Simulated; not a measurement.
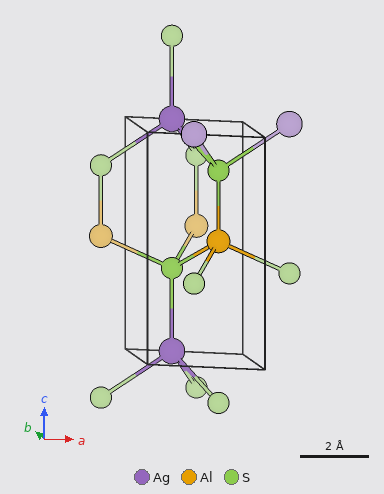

View slightly off an axis, drawn as a ball-and-stick model. The frame is the conventional unit cell; atoms at its boundary are shown with their periodic copies. Atoms just outside the outline that bond to atoms inside are added, in fainter colours.

AlAgS₂, space group P3m1 (No. 156), a = 3.698 Å, b = 3.698 Å, c = 6.929 Å, α = 90.00°, β = 90.00°, γ = 120.00°. Provenance: a structure type filled with these elements by a generator (whether the compound takes this form wasn't checked). The cell was then strained or its atoms displaced on purpose. It went into a calculation with the program.

This one geometry was computed with an electronic-structure code (DFT, plane waves, PAW) at three levels of theory: PBE, HSE06 and r2SCAN. It was relaxed with r2SCAN and then strained.

Q: Which level gives the highest pressure at this volume, and what does that say about its equilibrium volume?

A: Highest: PBE (3.5 GPa), which points to the largest equilibrium volume. Lowest, with the smallest volume: HSE06 (2.4 GPa) and r2SCAN (2.0 GPa). Levels within 0.5 GPa of each other can't be told apart.

Q: How does the band gap change with the level of theory?

A: PBE: a gap of 0.31 eV, direct; r2SCAN: a gap of 0.77 eV, direct; HSE06: a gap of 1.22 eV, direct.

Q: Collect the results in a table.

A:
| level | cutoff (eV) | k-mesh of the run's cell | gap (eV) | pressure (GPa) |
| --- | --- | --- | --- | --- |
| PBE | 420 | 12×12×4 | 0.31 | 3.5 |
| HSE06 | 420 | 6×6×4 | 1.22 | 2.4 |
| r2SCAN | 500 | 12×12×4 | 0.77 | 2.0 |

Gaps are taken on the k-mesh or band path of each run.

Wall-clock times with 4 atoms in the input: PBE single point, 14 s; r2SCAN single point, 28 s; HSE06 single point, 5.8 min. They ran on 2 threads (processor not recorded). This isn't a like-for-like benchmark. The program was a development build.
